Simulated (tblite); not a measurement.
**Run report: Cu2O, single-point calculation**

System: Cu2O (Fm-3m, 3 atoms in the cell).
Method: GFN1-xTB tight binding on a periodic cluster of cells at the zone centre (tblite 0.8.0).

The structure was built on a prototype by a generator. The geometry comes from this level: r2SCAN.

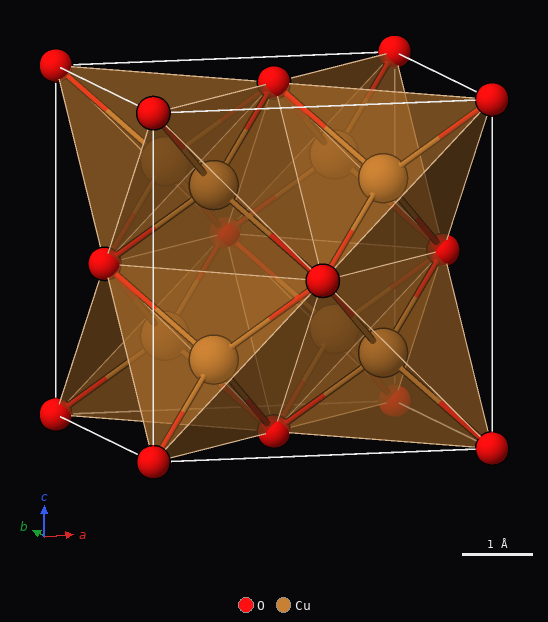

Figure 1. The structure as given in the input (polyhedral view of the cell 4 times as large as that of the calculation, set on its symmetry axes, seen slightly off an axis; polyhedra are completed across the faces of the cell).

### The input
```python
import json
from ase import Atoms
from ase.build import make_supercell
from ase.units import Bohr, GPa, Hartree
from tblite.interface import Calculator

atoms = Atoms(['O', 'Cu', 'Cu'],
              cell=[[0.0, 2.54628293, 2.54628293], [2.54628293, 0.0, 2.54628293], [2.54628293, 2.54628293, 0.0]],
              scaled_positions=[[0.0, 0.0, 0.0], [0.25, 0.25, 0.25], [0.75, 0.75, 0.75]],
              pbc=True)
cluster = make_supercell(atoms, [[-2, 2, 2], [2, -2, 2], [2, 2, -2]])
calc = Calculator('GFN1-xTB', cluster.numbers, cluster.positions / Bohr, lattice=cluster.cell[:] / Bohr, periodic=cluster.pbc)
calc.set('temperature', 0.02 / Hartree)
calc.set('max-iter', 150)
res = calc.singlepoint()
levels = res.get('orbital-energies') * Hartree
nv = round(res.get('orbital-occupations').sum() / 2)
cells = len(cluster) // len(atoms)
out = {'energy_per_cell': res.get('energy') * Hartree / cells, 'homo': levels[nv - 1], 'lumo': levels[nv],
       'stress': (-res.get('virial') * Hartree / cluster.get_volume() / GPa).tolist(), 'charges': res.get('charges')[:len(atoms)].tolist(), 'electrons': 2 * nv / cells}
json.dump(out, open('results.json', 'w'))
for key, value in out.items():
    print(key, value)
```

Launch command:
```bash
python run.py
```

### The program's output
```
------------------------------------------------------------
  cycle        total energy    energy error   density error
------------------------------------------------------------
      1     -436.6731519237  -4.3595578E+02   1.1610304E+00
      2     -441.9719869262  -5.2988350E+00   6.0899473E-01
      3     -441.8023939835   1.6959294E-01   2.7973270E-01
      4     -442.2972430728  -4.9484909E-01   2.8104045E-02
      5     -442.3213687999  -2.4125727E-02   1.2180188E-02
      6     -442.3275055383  -6.1367385E-03   1.5677210E-03
      7     -442.3275682312  -6.2692890E-05   8.0993314E-04
      8     -442.3276320938  -6.3862558E-05   8.3245038E-05
      9     -442.3276322957  -2.0195063E-07   4.1538308E-05
     10     -442.3276323439  -4.8163940E-08   2.0892163E-05
     11     -442.3276323596  -1.5724595E-08   2.7432904E-06
------------------------------------------------------------

 total:                                   6.050 sec
energy_per_cell -376.1358735431809
homo -10.284639862756567
lumo -10.284639862756565
stress [[10.372106824254404, 1.402000701807172e-06, 1.4020006876319045e-06], [1.4020007017386214e-06, 10.372106824253866, 1.4020012191418276e-06], [1.4020006876618797e-06, 1.4020012191678361e-06, 10.37210682425452]]
charges [-0.5618098829388376, 0.2809085591916539, 0.28090403825452437]
electrons 28.0
```

### Results in brief

- outcome: converged
- space group (tolerance 0.01 Å): Fm-3m (225)
- electrons treated: 28
- total energy: −376.1359 eV
- band gap: none (metallic)
- pressure: 10.37 GPa
- hardware: 1 thread of Arm Neoverse V2, 112 GiB of memory available, shared host
- wall time: 6.6 s
- peak memory: 0.16 GiB
